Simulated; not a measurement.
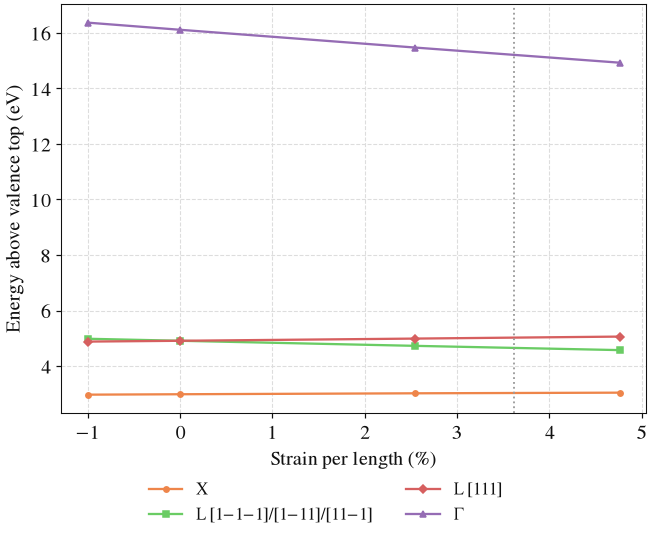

Lowest conduction level at each named k point, counted from the valence-band top at X. One run is left out (dotted line).

System: rocksalt LiH, space group Fm-3m (No. 225), 2 atoms in the primitive cell, relaxed with r2SCAN; unstrained, cubic a = 4.006 Å. The cell is strained biaxially in the (111) plane; the length along [111] is relaxed again with r2SCAN. Points keep the names of the unstrained cell; those that the strain makes unlike carry their directions on the cubic axes x, y, z. Computed with an electronic-structure code: PBE, built-in PAW set, no spin polarisation, no spin-orbit coupling, 10×10×10 k mesh, 420 eV cutoff, Fermi-Dirac smearing of 0.02 eV.

```
 strain  X (eV)  L [1−1−1]/[1−11]/[11−1] (eV)  L [111] (eV)  Γ (eV)
   −1 %    2.97                          4.98          4.88   16.37
    0 %    2.98                          4.91          4.91   16.11
+2.54 %    3.02                          4.73          4.99   15.47
+4.76 %    3.04                          4.57          5.06   14.93
```

**What does the missing run, at +3.62 %, give?**

Fits through the other points give 3.03 eV at X, 4.65 eV at L [1−1−1]/[1−11]/[11−1], 5.02 eV at L [111] and 15.21 eV at Γ (straight lines). The run itself gives 3.03, 4.65, 5.02 and 15.21 eV, within 0.01 eV of the estimates.

**How does the strain split the L points of the conduction band?**

Unstrained, the L points are equivalent. At +4.76 % the lowest conduction level is 4.57 eV at L [1−1−1]/[1−11]/[11−1] and 5.06 eV at L [111] above the valence top, a splitting of 0.49 eV, or 102 meV for each 1 % of strain on average.

LDA, GGA and most meta-GGA functionals understate gaps.

Cost: 5 timed runs behind this (PBE single point; inputs of 2 atoms) needed 0.35 to 0.95 s of wall time each (median 0.52 s), on 4 threads of Arm Neoverse V1 (where recorded). Launch command of the longest: `dft run input.yaml --threads 4 --pin off --max-ram 3686MiB --backend cpu --events-out ev --progress --plain --runs-dir out`. Some hosts were shared with other jobs. The program was a development build.
